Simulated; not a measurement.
Ni (Pm-3n, No. 223): the input geometry of an electronic-structure calculation (not necessarily at equilibrium); the starting structure was generated, so it need not be a known form of this composition.

```yaml
crystal:
  lattice:
    - [4.51147, 0.00000, 0.00000]
    - [0.00000, 4.51147, 0.00000]
    - [0.00000, 0.00000, 4.51147]
  atoms:
    - { symbol: Ni, position: [0.00000, 0.00000, 0.00000] }
    - { symbol: Ni, position: [0.50000, 0.50000, 0.50000] }
    - { symbol: Ni, position: [0.25000, 0.00000, 0.50000] }
    - { symbol: Ni, position: [0.75000, 0.00000, 0.50000] }
    - { symbol: Ni, position: [0.50000, 0.25000, 0.00000] }
    - { symbol: Ni, position: [0.50000, 0.75000, 0.00000] }
    - { symbol: Ni, position: [0.00000, 0.50000, 0.25000] }
    - { symbol: Ni, position: [0.00000, 0.50000, 0.75000] }
```

What will a Z-contrast image along [211] show? The image is simulated as a sum over atoms of Z^1.7, blurred by a 0.50 Å probe (no channelling).

Answer. The columns repeat on a rectangular net of 2.60 × 3.19 Å (plane group p2mg). The brightest columns hold 2 Ni per repeat; in falling brightness follow 1 Ni (about 50 %). Brightness is counted from the darkest point of the image. The closest visible columns (Ni and Ni) are 0.80 Å apart in projection. Along the beam the structure repeats every 11.05 Å (by the cell; the image doesn't show it).

```csv
column,atoms along the beam per repeat,peak brightness
Ni,2 Ni,100 %
Ni,1 Ni,50 %
```

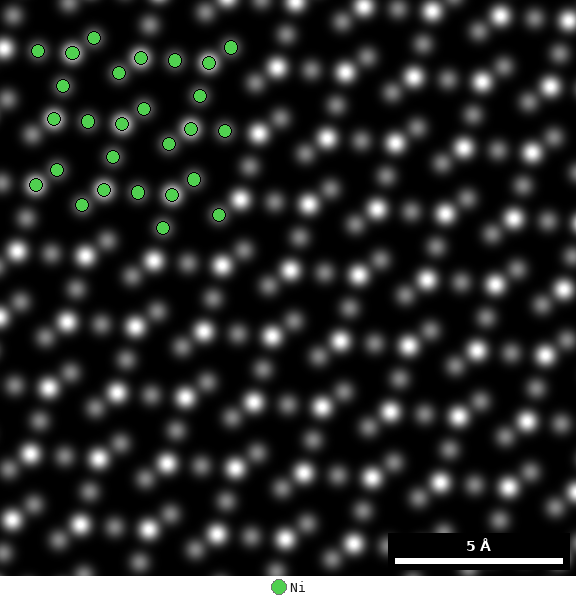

The simulated image, with the columns of the model marked in one corner.

The run behind this (8 atoms in its input) needed 19 s on 4 threads of Arm Neoverse V1, with a peak memory of 0.78 GiB. Launch command: `dft run input.yaml --threads 4 --pin off --max-ram 8192MiB --backend cpu --events-out ev --progress --plain --runs-dir out`. The host was shared, and the program was a development build.
